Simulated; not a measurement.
## Electronic structure of HoGa₃ in real space

```
Ho Ga
1.0
     4.22600    0.00000    0.00000
     0.00000    4.22600    0.00000
     0.00000    0.00000    4.22600
Ho Ga
1 3
Cartesian
  0.0000 0.0000 0.0000
  0.0000 2.1130 2.1130
  2.1130 2.1130 0.0000
  2.1130 0.0000 2.1130
```

Space group Pm-3m; started from the AuCu3 prototype; the SCF solution may not be the lowest one; Hubbard U of 5 eV on Ho f only; spin-polarised.

Theory: DFT PBE+U, scalar-relativistic, plane waves, PAW.

The density is the valence pseudo-density of a PAW calculation; it isn't the true density close to the nuclei.

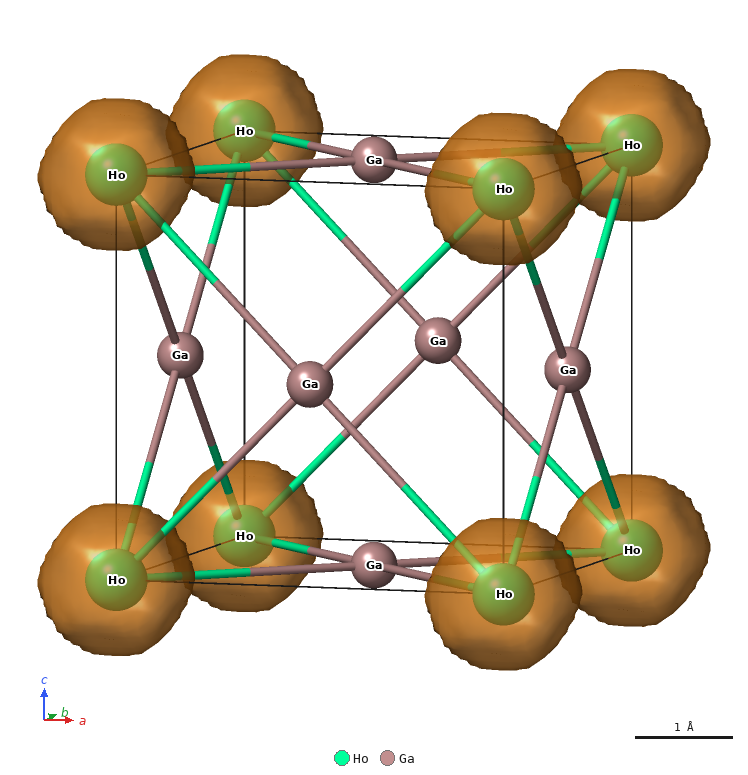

Figure 1. Isosurface of the magnetisation density (up minus down) at +0.3 e/Å³ (orange), seen slightly off an axis. Sticks mark near contacts.

**Which atoms carry the moments, and with what signs?**

The largest spin moments sit on Ho: +4.0 μB in one cell of 4 atoms: parallel main moments, as the calculation's own cell holds one site of this kind. The cell of the calculation (4 atoms) carries 4.0 μB of net spin moment.

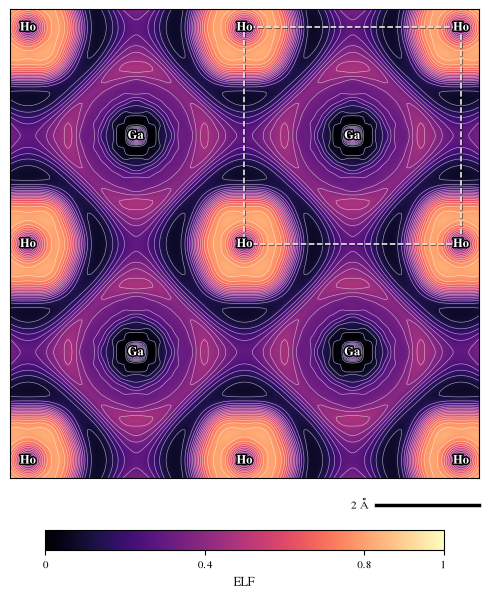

Figure 2. Electron localisation function on the (100) plane of the conventional cell.

**What does the map show?**

The plane passes through Ho and Ga nuclei.
Ho–Ga (2.99 Å): the ELF is about 0.20 at the midpoint (no shared electron pair shows on this line).
The features right at Ho and Ga lie inside the PAW spheres, where the map follows smoothed inner orbitals and isn't to be read closely.

The PBE+U single point behind this (4 atoms in its input) took 15 s (wall time) on 4 threads of Arm Neoverse V1, with a peak memory of 0.72 GiB. Launch command: `dft run input.yaml --threads 4 --pin off --max-ram 9216MiB --backend cpu --events-out ev --progress --plain --runs-dir out`. The host was shared, and the program was a development build.
